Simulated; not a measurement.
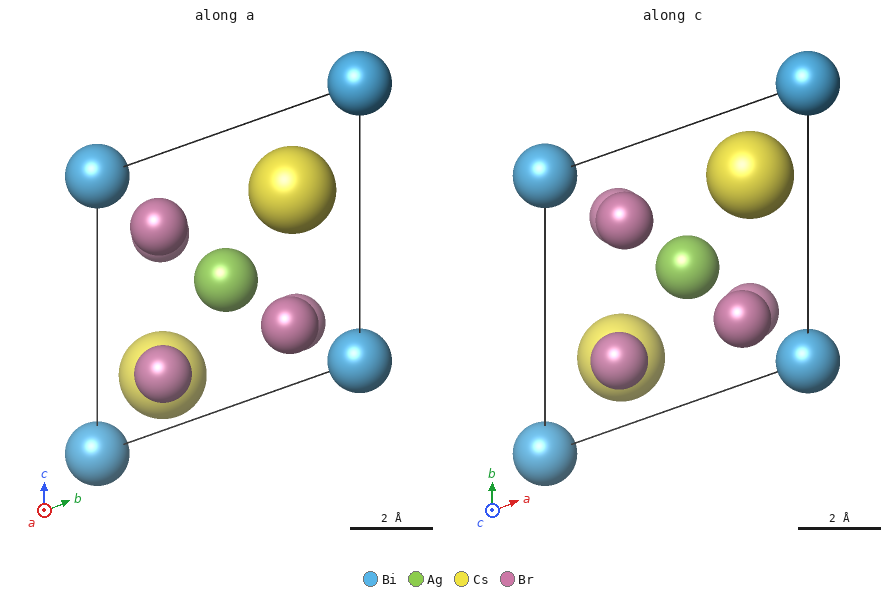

Spheres-only drawing of the structure, looking along the a axis and along the c axis. Lines trace the edges of the unit cell.

Cs2AgBiBr6, a = 7.91 Å, b = 7.89 Å, c = 7.86 Å, α = 60.13°, β = 60.24°, γ = 60.18°.

All computed values are from DFT, PAW plane waves, r2SCAN. Settings: an energy cutoff of 500 eV, a 3×3×3 sampling of the Brillouin zone, Gaussian smearing of 0.23 eV, no spin polarisation.

Classify it as metallic or gapped, with the value.

Answer. A semiconductor at this level, with a gap of 1.88 eV on the k-mesh (the true edges may lie between mesh points, so the gap can be somewhat smaller).

State the hydrostatic pressure.

Answer. The computed pressure is 2.4 GPa (compressed: it would expand). The stress isn't hydrostatic: its largest component is 3.4 GPa in size.

Origin: a generated cell, made by putting these elements into a known structure type (the compound may or may not exist in this form), with the atoms shaken; unrelaxed. It went into a calculation with the program.

At this level of theory the cell isn't at rest (force components up to 2.6 eV/Å), so its distances can differ from those at equilibrium, the more so the softer the solid.

Timing: the run behind this (10 atoms in its input) took 55 s of wall time on one thread (processor not recorded). The program was a development build.
